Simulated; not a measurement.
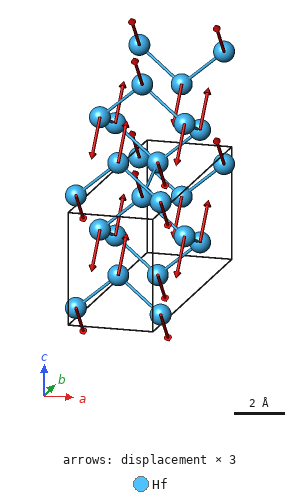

A relaxation of solid Hf (built on the black phosphorus_64 type) (coarse preliminary run). The starting structure is drawn; red arrows show the displacements (the part carried along by the change of the cell is left out), 3 times their true length.

Style: ball-and-stick. Shown: the conventional cell (2 times the calculation's cell), repeated 1 × 1 × 2 with one cell outlined, from a free direction. Lengths and directions refer to the drawn axes.

Case: black phosphorus type (Cmce, No. 64).

Theory: DFT r2SCAN, scalar-relativistic, plane waves, PAW.

The input:
```yaml
crystal:
  lattice:
    - [1.770140208, -5.6152483939, 0.0]
    - [1.770140208, 5.6152483939, 0.0]
    - [0.0, 0.0, 4.6847215172]
  atoms:
    - { symbol: Hf, position: [0.098, 0.902, 0.91] }
    - { symbol: Hf, position: [0.598, 0.402, 0.59] }
    - { symbol: Hf, position: [0.902, 0.098, 0.09] }
    - { symbol: Hf, position: [0.402, 0.598, 0.41] }
basis:
  ecutwfc: 500
kpoints:
  mp_grid: { grid: [6, 6, 4] }
hamiltonian:
  xc: r2scan
scf:
  occupations: { method: gaussian, width: 0.1 }
  lower_state_search: "off"
output:
  forces: true
  stress: true
  eigenvalues: true
relax:
  adjacent_minimum: "off"
  f_tol: 0.04
  max_steps: 70
  cell: { stress_tol: 0.4 }
```

What did the optimiser do to the structure, and how much energy did it gain?

Answer. The energy falls by 10.904 eV per cell of the calculation in 8 accepted moves (9 points after the start). The largest force component goes from 5.2 to 0.0095 eV/Å. The pressure goes from 20.10 to −0.06 GPa. The SCF was repeated once at an unchanged geometry on a basis and grid sized afresh for the cell, which shifted the energy by 0.8 meV per cell of the calculation at most. The largest moves relative to the cell, 0.63 Å, are those of Hf1, Hf2, Hf3 and Hf4. Hf1 goes along [0 −1 2]. The volume changes by −1.8 %, with a 3.540 → 3.195 Å (−9.8 %), b 11.230 → 10.688 Å (−4.8 %), c 4.685 → 5.358 Å (+14.4 %). Some distances before and after: Hf1–Hf3 3.937 → 2.915 Å, Hf1–Hf2 2.320 → 3.119 Å, Hf1–Hf3 (another image) 2.357 → 2.906 Å, Hf1–Hf2 (another image) 3.644 → 3.119 Å. New near contacts form: Hf1–Hf3 (3.94 → 2.91 Å), Hf2–Hf4 (3.94 → 2.91 Å). Bond angles that change, for instance: Hf2–Hf1–Hf2 99.5° → 61.6°, Hf2–Hf1–Hf3 103.4° → 90.0°. The space group (tolerance 0.01 Å) goes from Cmce (No. 64) to Fmmm (No. 69).

Timing: the r2SCAN cell relaxation behind this (4 atoms in its input) took 97 s (wall time) on 4 threads (processor not recorded). The program was a development build.
